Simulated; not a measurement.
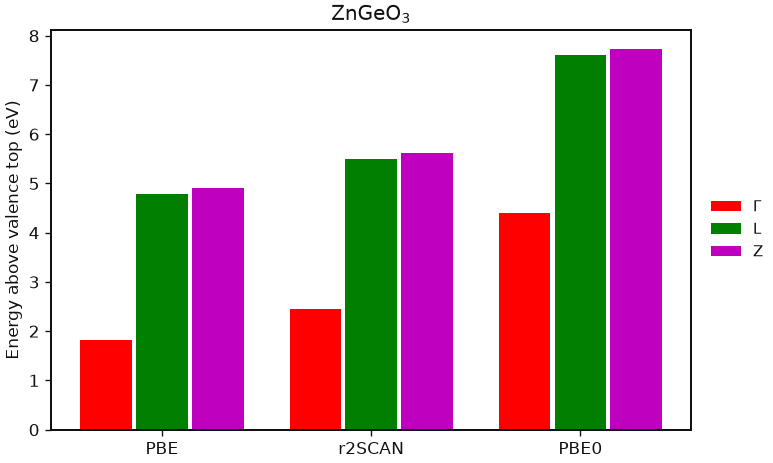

Lowest conduction level at each named k point, counted from the valence-band top at Γ, by several methods on one cell of ZnGeO$_{3}$, space group R3c (No. 161), 10 atoms in the primitive cell, relaxed with r2SCAN; a = 5.016 Å, c = 13.052 Å (hexagonal axes). All runs are without spin-orbit coupling and carry no moments. In reduced coordinates of the cell that was run, L is (0.5, 0, 0) and Z is (0.5, 0.5, 0.5). The cell is at 10 GPa in PBE.

| method | program | Γ (eV) | L (eV) | Z (eV) |
| --- | --- | --- | --- | --- |
| PBE | unnamed code | 1.83 | 4.78 | 4.91 |
| r2SCAN | unnamed code | 2.46 | 5.50 | 5.61 |
| PBE0 | unnamed code | 4.40 | 7.60 | 7.73 |

> Estimate the HSE06 values. It was run as: HSE06, built-in PAW set, 4×4×4 k mesh, 420 eV cutoff, fixed occupations.

HSE06 screens off the long-range part of PBE0's exact exchange, so it lies between PBE and PBE0, here 0.72 eV under PBE0 at Γ. HSE06 gives 3.68 eV at Γ, 6.83 eV at L and 6.96 eV at Z, which is +1.85 eV from PBE at Γ.

> Does HSE06 shift these levels rigidly from PBE?

The shifts are +1.85 eV at Γ, +2.05 eV at L and +2.05 eV at Z, and at points that aren't plotted +2.07 eV (F), +2.12 eV (B) and +2.08 eV (Q): over the named points that both runs hold, a spread of 0.27 eV on a mean of 2.04 eV, so one shift describes them only roughly.

> How do the methods rank at Γ?

From low to high: PBE 1.83, r2SCAN 2.46, HSE06 3.68, PBE0 4.40 eV.

Settings. PBE: built-in PAW set, 6×6×6 k mesh, 420 eV cutoff, Fermi-Dirac smearing of 0.02 eV. r2SCAN: built-in PAW set, 6×6×6 k mesh, 500 eV cutoff, fixed occupations. PBE0: built-in PAW set, 4×4×4 k mesh, 420 eV cutoff, fixed occupations.

The cell was built by a generator and needn't be a form met in nature. r2SCAN, HSE06 and PBE0: the PAW data sets were made with another functional. LDA, GGA and most meta-GGA functionals understate gaps. In reduced coordinates of the cell that was run, F is (0.5, 0.5, 0), B is (0.759, 0.5, 0.241) and Q is (0.63, 0.37, 0).

Wall time of the runs with 10 atoms in the input: PBE band structure, 13 s on 2 threads; r2SCAN single point, 14 s on 2 threads; PBE0 single point, 54 s on one NVIDIA H100 GPU, with 2 threads; HSE06 single point, 63 s on one NVIDIA H100 GPU, with 2 threads. They ran on 2 threads of AMD EPYC 7R13 (Zen 3), plus one NVIDIA H100 GPU for 2 of the runs. This isn't a like-for-like benchmark. The hosts were shared, so the times are rough. The program was a development build.
